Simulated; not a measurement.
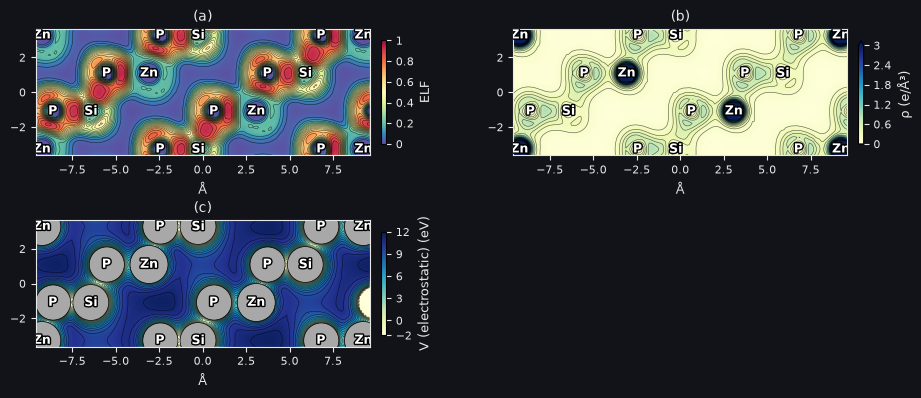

ZnSiP$_{2}$. (a) ELF; (b) valence pseudo-density; (c) electrostatic potential (local pseudopotential plus Hartree) felt by an electron on the (110) plane of the conventional cell. Grey discs cover the atomic cores in the potential map.

Space group R3m; started from the II-IV-V2 ordering on zincblende lattice prototype, which need not be the ambient phase.

All numbers below come from DFT, r2SCAN, plane waves, PAW.

### Interpret the plot.

The section cuts through Zn, Si and P sites. Si–P (2.17 Å): ρ at the midpoint is about 0.78 e/Å³; the ELF peaks at about 0.90 between the atoms; a shared electron pair. Zn–P (2.28 Å): the density is about 0.57 e/Å³ at the midpoint; the ELF peaks at about 0.90 in the valence shell of P, 0.7 Å from its nucleus, and is about 0.65 at the midpoint. Si–P (2.37 Å): the density is about 0.59 e/Å³ at the midpoint; the ELF peaks at about 0.95 between the atoms, as expected for localised, covalent bonding. Zn–P (2.43 Å): ρ is about 0.45 e/Å³ halfway; the ELF peaks at about 0.95 in the valence shell of P, 0.7 Å from its nucleus, and is about 0.65 at the midpoint. Between the atoms the lowest density in this plane is 0.02 e/Å³. Outside the cores the potential energy rises away from the atoms and is highest about 2.2 Å from the nearest atoms; its zero is arbitrary.

Run time: the r2SCAN single point behind this (4 atoms in its input) took 20 s (wall time) on 2 threads (processor not recorded). Launch command: `dft run input.yaml --threads 2 --pin off --max-ram 2211MiB --backend cpu --events-out ev --progress --plain --runs-dir out`. The program was a development build.
